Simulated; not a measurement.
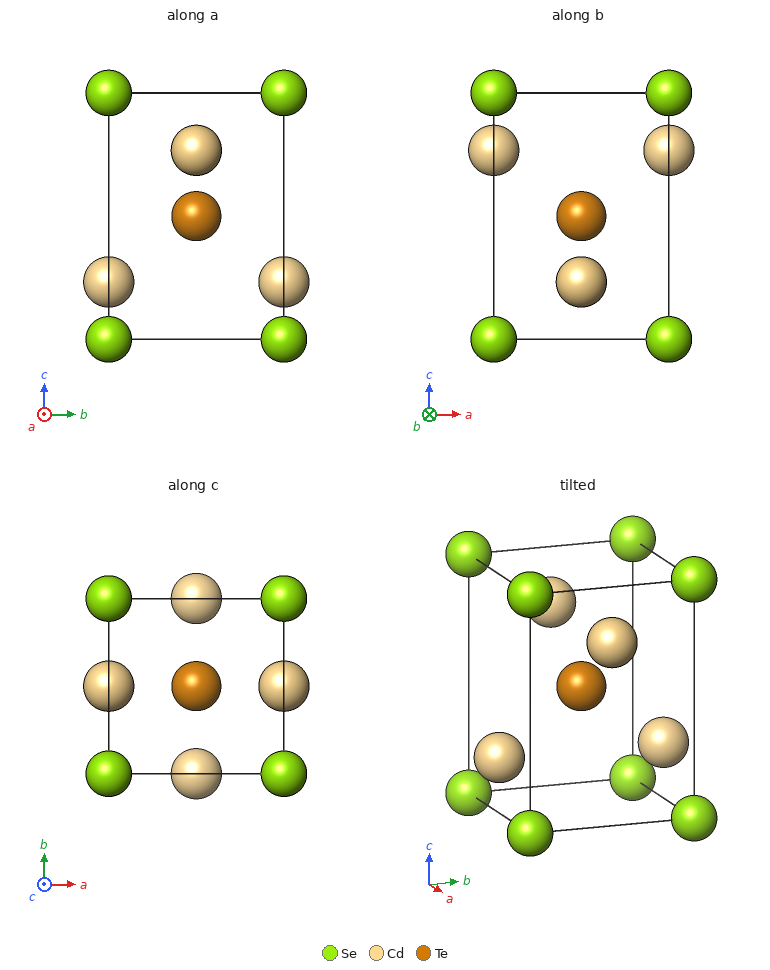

Structure drawing (spheres-only), viewed along the a axis, along the b axis, along the c axis and slightly off an axis. The frame is the conventional unit cell; atoms at its boundary are shown with their periodic copies.

Lattice parameters: a = 4.540 Å, b = 4.540 Å, c = 6.385 Å, α = 90.00°, β = 90.00°, γ = 90.00°.

From the views, write a table of Wyckoff sites, with free fractional coordinates to two decimals.

Answer. Space group P-4m2 (No. 115).
```tsv
atom	site	x	y	z
Se	1a	0.00	0.00	0.00
Cd	2g	0.00	0.50	0.77
Te	1c	0.50	0.50	0.50
```

The initial geometry was a structure type filled with these elements by a generator (whether the compound takes this form wasn't checked). The structure drawn was relaxed with DFT, PBE, plane waves, PAW.

Timing: the PBE relaxation behind this (4 atoms in its input) took 22 s (wall time) on 2 threads (processor not recorded). The program was a development build.
